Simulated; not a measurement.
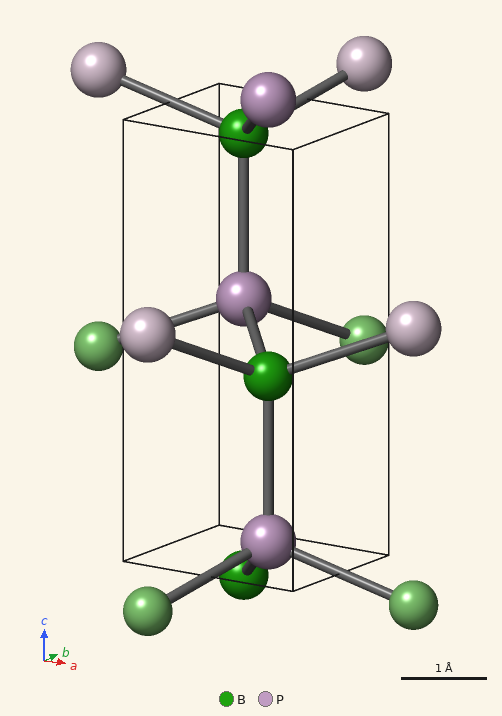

Drawn in the ball-and-stick manner and seen slightly off an axis. Thin lines show the conventional unit cell, with boundary atoms drawn in all their periodic places. Atoms of adjacent cells appear where they bond to atoms in the box, in fainter colours.

BP, wurtzite, space group P6_3mc (No. 186), a = 3.199 Å, b = 3.199 Å, c = 5.306 Å, α = 90.00°, β = 90.00°, γ = 120.00°. Origin of the cell: a structure type filled with these elements by a generator (whether the compound takes this form wasn't checked). Earlier steps of the study may have refined or changed the cell and positions. The program was used for an electronic-structure calculation on it.

This one geometry was computed with an electronic-structure code (DFT, plane waves, PAW) at four levels of theory: r2SCAN, PBE, HSE06 and LDA.

**Which level gives the highest pressure at this volume, and what does that say about its equilibrium volume?**

Highest: PBE (0.0 GPa), which points to the largest equilibrium volume. Lowest, with the smallest volume: LDA (-6.2 GPa). Levels within 0.5 GPa of each other can't be told apart.

**How does the band gap change with the level of theory?**

LDA: a gap of 0.95 eV, indirect; PBE: a gap of 1.07 eV, indirect; r2SCAN: a gap of 1.23 eV, indirect; HSE06: a gap of 1.74 eV, indirect.

**Collect the results in a table.**

| level | cutoff (eV) | k-mesh of the run's cell | gap (eV) | pressure (GPa) |
| --- | --- | --- | --- | --- |
| r2SCAN | 500 | 12×12×6 | 1.23 | -1.2 |
| PBE | 420 | 12×12×6 | 1.07 | 0.0 |
| HSE06 | 420 | 6×6×4 | 1.74 | -2.6 |
| LDA | 420 | 12×12×6 | 0.95 | -6.2 |

Gaps are taken on the k-mesh or band path of each run.

Wall time of the runs with 4 atoms in the input: PBE single point, 35 s; LDA single point, 38 s; r2SCAN single point, 55 s; HSE06 single point, 2.5 min. They ran on one thread of Intel Xeon 6975P-C (Granite Rapids). Launch command: `dft run input.yaml --threads 1 --pin off --max-ram 2560MiB --backend cpu --events-out ev --progress --plain --runs-dir out`. Each time covers all that its run computed. The hosts were shared, so the times are rough. The program was a development build.
